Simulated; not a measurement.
GaAs: single-point calculation

The run: single-point calculation of GaAs (P6₃/mmc, 4 atoms in the cell). Method and program: DFT, LDA, plane waves, PAW, no spin polarisation.

The structure was built on a prototype by a generator. The geometry comes from this level: r2SCAN. It belongs to a series of runs on one base structure; here: drawn settings.

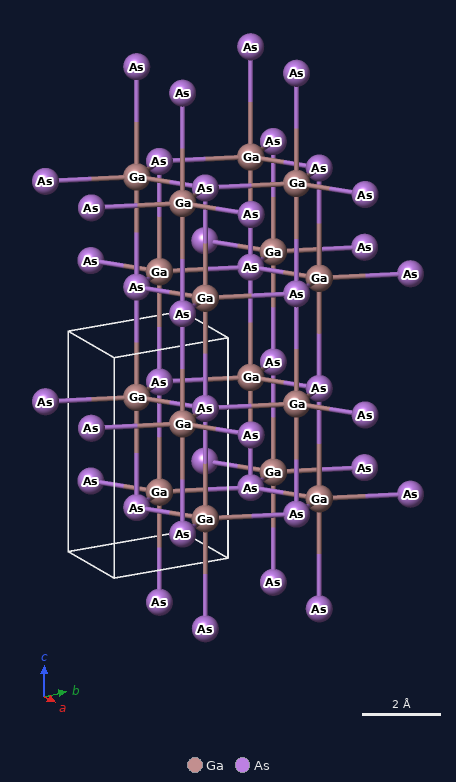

*The structure (ball-and-stick view of the cell of the calculation, repeated 2 × 2 × 2, seen slightly off an axis; bonded neighbours outside the cell are drawn too).*

Near neighbours in the crystal (not all of them lie inside the picture): Ga has 5 As at 2.45 to 2.89 Å; As has 5 Ga at 2.45 to 2.89 Å.

Key numbers:

| quantity | value |
| --- | --- |
| outcome | converged |
| space group (tolerance 0.01 Å) | P6₃/mmc (194) |
| electrons treated | 56 |
| free energy | −16961.1069 eV |
| Fermi energy | 7.785 eV |
| band gap | none (metallic) |
| hardware | 4 threads of Arm Neoverse V2, 24 GiB of memory available, shared host |
| wall time | 3.9 s (CPU time 13 s) |
| peak memory | 0.43 GiB |

Remarks:

Settings noted for this run: drawn settings. Notes on the run: the optical spectrum is taken on partly filled bands. The k-point mesh may be coarse for a cell of this size, so the results may not be converged.

The input:
```yaml
crystal:
  lattice:
    - [4.2497555659, 0.0, 0.0]
    - [-2.124877783, 3.6803962799, 0.0]
    - [0.0, 0.0, 5.7732405026]
  atoms:
    - { symbol: Ga, position: [0.3333333333, 0.6666666667, 0.25] }
    - { symbol: Ga, position: [0.6666666667, 0.3333333333, 0.75] }
    - { symbol: As, position: [0.6666666667, 0.3333333333, 0.25] }
    - { symbol: As, position: [0.3333333333, 0.6666666667, 0.75] }
kpoints:
  mp_grid: { grid: [6, 6, 2] }
hamiltonian:
  xc: lda
scf:
  occupations: { method: fermi_dirac, width: 0.02 }
output:
  optics:
    e_range: [0.5, 10]
    de: 0.2
    sigma: 0.4
    scissors: 0
    scheme: gaussian
    drude_damping: 0.2
    bands: { spectra_wanted_up_to: 10 }
    kdotp_interpolation: "off"
```

Run as:
```bash
dft run input.yaml --threads 4 --pin off --max-ram 3686MiB --backend cpu --events-out ev --progress --plain --runs-dir out
```

The program's output:
```
Engine: dft, aarch64-unknown-linux-gnu
Pseudopotentials: kind: paw
Pseudopotential: Ga, paw, valence charge 13, recommended cutoff 420 eV (normal), Ga.paw
Pseudopotential: As, paw, valence charge 15, recommended cutoff 420 eV (normal), As.paw
Functional definition: SPW92
  exchange = slater_x
  correlation = pw_c
Crystal: 4 atoms, lattice volume = 90.298 Å³
Basis set: ecut = 420 eV, 1753 PW (Γ)
Bands: 34, of which v1, the nominal top of the filled ones, is band 28 counted from 1 (27 counted from 0)
Symmetry: 24 space group operations
Space group: P63/mmc (ITA 194), of the structure as read, at distance tolerance 4.5e-5 Å
k-points: 14 of 72
Non-local potential: Ga, projectors of the file, l = 0: 2, l = 1: 2, l = 2: 3, l = 3: 1
Non-local potential: As, projectors of the file, l = 0: 2, l = 1: 2, l = 2: 3, l = 3: 1
PAW form: soft (Blöchl's): semilocal exchange-correlation on the pseudo side does not see the compensation charge
PAW frozen core: Ga, regenerated for the run's functional, and the local potential with it (the file was generated under x = pbe(κ = 0.804, μ = 0.2195149727645171), c = pbe(β = 0.06672455060314922))
PAW frozen core: As, regenerated for the run's functional, and the local potential with it (the file was generated under x = pbe(κ = 0.804, μ = 0.2195149727645171), c = pbe(β = 0.06672455060314922))
PAW one-centre angular grid: Ga, 590 points (default); XC on 64 Gauss nodes
PAW one-centre angular grid: As, 590 points (default); XC on 64 Gauss nodes
Initial density: superposition of atomic densities (neutral atoms: chi_scale 0, normalization atom), corrected by the library's trained network
Initial wavefunctions: pseudopotential atomic-orbital guess
Functional: x = slater, c = lda
SCF iter   1: F=—  HF=-16961.119806 eV  |F-HF|=—  |Δ(HF+E_count)|=         —  Δρ=6.27e-3  dr2=2.87e-2  ethr=1.77e-3  ⟨swp⟩=6.4  Hψ=1739  notcnv=0
preconditioner: auto → LDOS  [metal: Δε(μ)=0.032 eV  Ē_g=14.430 eV  σ=0.020 eV  W_gap=0.38  n_scr=22 (ndim 8)  ℏωp=23.4 eV  f_vac=0.097  D(μ)=7.37/eV (n_scr^D=96)  β→1.0]
SCF iter   2: F=—  HF=-16961.109173 eV  |F-HF|=—  |Δ(HF+E_count)|=   1.06e-2  Δρ=2.62e-3  dr2=6.34e-3  ethr=5.12e-5  ⟨swp⟩=2.0  Hψ=903  notcnv=0  defer=21
SCF iter   3: F=—  HF=-16961.108536 eV  |F-HF|=—  |Δ(HF+E_count)|=   6.36e-4  Δρ=1.88e-3  dr2=2.27e-3  ethr=1.13e-5  ⟨swp⟩=2.5  Hψ=907  notcnv=0  defer=21
SCF iter   4: F=—  HF=-16961.107186 eV  |F-HF|=—  |Δ(HF+E_count)|=   1.35e-3  Δρ=9.53e-4  dr2=7.55e-4  ethr=4.05e-6  ⟨swp⟩=2.0  Hψ=770  notcnv=0  defer=21
SCF iter   5: F=—  HF=-16961.106937 eV  |F-HF|=—  |Δ(HF+E_count)|=   2.50e-4  Δρ=2.65e-4  dr2=5.79e-5  ethr=1.35e-6  ⟨swp⟩=2.0  Hψ=712  notcnv=0  defer=21
SCF iter   6: F=—  HF=-16961.106926 eV  |F-HF|=—  |Δ(HF+E_count)|=   1.01e-5  Δρ=1.14e-4  dr2=1.38e-5  ethr=1.03e-7  ⟨swp⟩=2.2  Hψ=798  notcnv=0  defer=21
SCF iter   7: F=—  HF=-16961.106920 eV  |F-HF|=—  |Δ(HF+E_count)|=   6.23e-6  Δρ=5.20e-5  dr2=1.99e-6  ethr=2.46e-8  ⟨swp⟩=2.0  Hψ=849  notcnv=0  defer=21
SCF iter   8: F=—  HF=-16961.106926 eV  |F-HF|=—  |Δ(HF+E_count)|=   6.11e-6  Δρ=1.46e-5  dr2=1.33e-7  ethr=3.55e-9  ⟨swp⟩=2.0  Hψ=550  notcnv=0  defer=21
SCF iter   9: F=—  HF=-16961.106926 eV  |F-HF|=—  |Δ(HF+E_count)|=   2.04e-8  Δρ=3.58e-6  dr2=4.76e-9  ethr=2.38e-10  ⟨swp⟩=2.0  Hψ=566  notcnv=0  defer=21
SCF iter  10: F=—  HF=-16961.106926 eV  |F-HF|=—  |Δ(HF+E_count)|=   3.25e-9  Δρ=8.07e-7  dr2=2.23e-10  ethr=8.50e-12  ⟨swp⟩=2.1  Hψ=842  notcnv=0  defer=21
SCF iter  11: F=-16961.106926 eV  HF=-16961.106926 eV  |F-HF|=0.00e0  |Δ(HF+E_count)|=  2.26e-10  Δρ=1.08e-7  dr2=4.88e-12  ethr=1.00e-12  ⟨swp⟩=5.6  Hψ=1576  notcnv=0
SCF 1 converged in 11 iterations: F = -16961.106926 eV  dr2 = 4.88e-12
  greatest PAW one-centre occupation: 0.999 electrons in one spin orbital (limit 2), on the As atom at site 3 (counted from 0), in its partial waves of l = 2
```

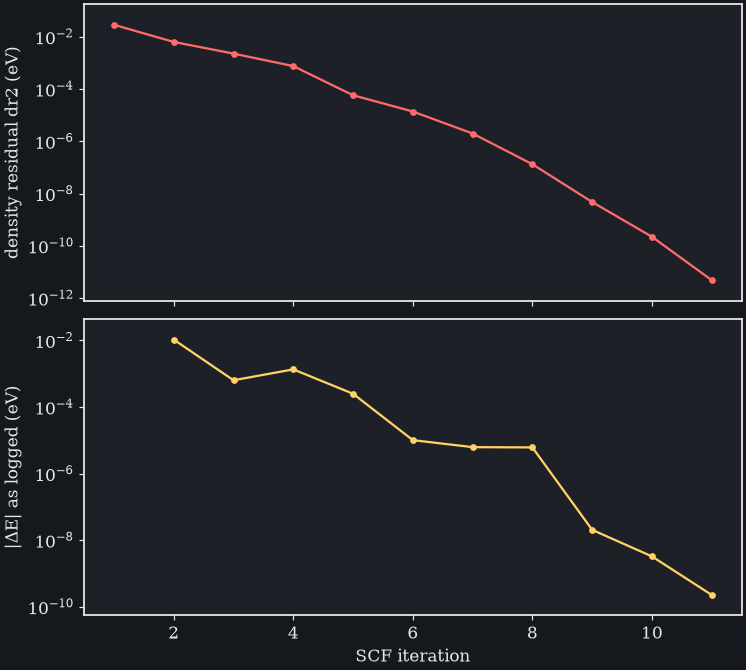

*Convergence of the self-consistent field: density residual dr2 and size of the energy change against the SCF iteration.*

The residual falls at every step.

```
NSCF: frozen V_eff on 14 k-points
SCF converged after 11 iterations
Free energy (F): -16961.106926 eV
Harris-Foulkes:  -16961.106926 eV  (|F-HF|=0.00e0)
Internal energy: -16961.098508 eV  (E = F + TS)
E sigma→0 (E₀):  -16961.102717 eV
Entropy (-TS):   -0.008418 eV (-2.105 meV/atom)
Fermi energy:    7.784596 eV
--- Per-component energies (eV) ---
  E_band       = -647.036281
  E_kinetic    = 438.808003
  E_local      = -7804.909216  (includes V_loc(G=0)·N_el)
  E_nonlocal   = -478.150661
  E_hartree    = 3922.649358
  E_xc         = -295.170885
  E_vxc        = -275.762298  (∫ρ·V_xc dr)
  E_paw        = -7331.950875  (= ΣΔE_a)
  E_vpaw       = -372.320491  (= ΣTr[D̂ρ^β])
  E_aug_tail   = -0.000220  (compensation charges beyond the density's cutoff)
  E_ewald      = -5419.981432
  E_core_change = 7.607420  (= ΣΔE_core)
  E_smearing   = -0.008418  (= −TS)
  E_closure    = 0.000000  (closes the sum)
  Σ components = -16961.106926   (vs F -16961.106926, Δ=0.00e0)
--- Band table (eV; the first three rows and the last of 14) ---
  k-point 0: bands = ["-27.4463", "-27.4463", "-27.4462", "-27.4462", "-27.4277", "-27.4271", "-27.4240", "-27.4240", "-27.4215", "-27.4215", "-7.2076", "-7.0868", "-7.0868", "-7.0868", "-7.0868", "-7.0856", "-7.0448", "-7.0448", "-7.0134", "-7.0134", "-4.8482", "-2.4794", "2.8498", "5.2818", "5.7599", "5.7599", "7.4440", "7.4440", "7.8529", "8.8584", "10.8333", "10.8333", "13.0176", "13.0176"]
  k-point 1: bands = ["-27.4463", "-27.4463", "-27.4463", "-27.4463", "-27.4273", "-27.4273", "-27.4227", "-27.4227", "-27.4227", "-27.4227", "-7.1428", "-7.1428", "-7.0911", "-7.0911", "-7.0911", "-7.0911", "-7.0252", "-7.0252", "-7.0252", "-7.0252", "-3.9429", "-3.9429", "4.9971", "4.9971", "6.5064", "6.5064", "6.5064", "6.5064", "7.6844", "7.6844", "11.5255", "11.5255", "11.5255", "11.5255"]
  k-point 2: bands = ["-27.4464", "-27.4462", "-27.4462", "-27.4460", "-27.4275", "-27.4270", "-27.4241", "-27.4239", "-27.4217", "-27.4215", "-7.2033", "-7.1025", "-7.0829", "-7.0807", "-7.0776", "-7.0764", "-7.0469", "-7.0463", "-7.0172", "-7.0121", "-4.6051", "-2.3525", "3.1081", "3.2261", "5.2578", "5.3383", "7.1607", "7.5188", "8.3018", "9.7573", "10.7118", "11.7259", "13.1142", "13.4161"]
  k-point 13: bands = ["-27.4462", "-27.4462", "-27.4461", "-27.4461", "-27.4270", "-27.4270", "-27.4229", "-27.4229", "-27.4226", "-27.4226", "-7.1369", "-7.1369", "-7.0866", "-7.0866", "-7.0560", "-7.0560", "-7.0344", "-7.0344", "-7.0328", "-7.0328", "-2.5979", "-2.5979", "0.7823", "0.7823", "3.9785", "3.9785", "8.1448", "8.1448", "10.2951", "10.2951", "12.4159", "12.4159", "13.2029", "13.2029"]
```
